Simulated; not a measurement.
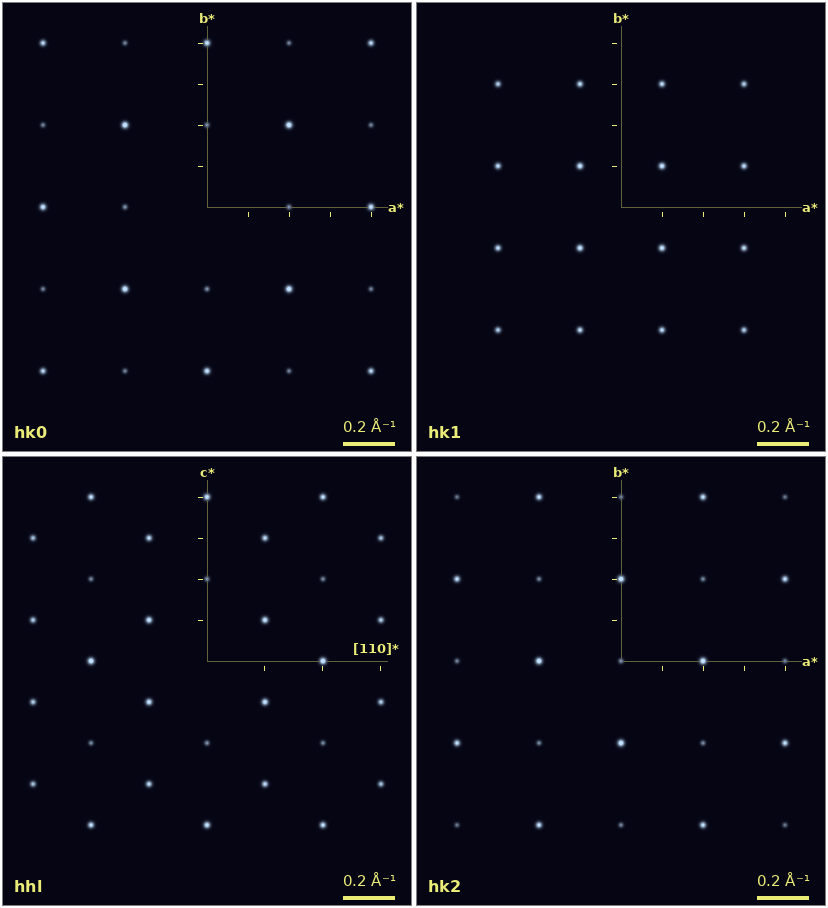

Four undistorted layers of reciprocal space, calculated for a single crystal (X-rays, kinematic |F|², B = 0.5 Å²). Tick marks count the reciprocal lattice steps of the conventional cell along each axis.

> Read the reciprocal cell and give the direct cell.

a* = 0.163, b* = 0.163, c* = 0.163 Å⁻¹; the cell is cubic with a = 6.14 Å.

> Which reflection conditions do the layers show?

Reflections are present only under these conditions. hkl: h + k = 2n, h + l = 2n; hk0: h = 2n, k = 2n; hhl: h + l = 2n; h00: h = 2n. The lattice is face-centred (F).

> Which space groups fit?

The intensities have Laue symmetry m-3m (the hk0 layer shows 4mm, hk1 shows 4mm). With these conditions the candidates are F432 (No. 209), F-43m (No. 216), Fm-3m (No. 225). Diffraction geometry alone does not choose among them; the structure has F-43m. The compound is TiSe. Structure: the geometry relaxed with DFT, PAW plane waves, pbe+U; the starting structure was generated, so it need not be a known form of this composition.

Cost: the run behind this (4 atoms in its input) needed 2.2 min of wall time on 2 threads (processor not recorded). Launch command: `dft run input.yaml --threads 2 --pin off --max-ram 4096MiB --backend cpu --events-out ev --progress --plain --runs-dir out`. The program was a development build.
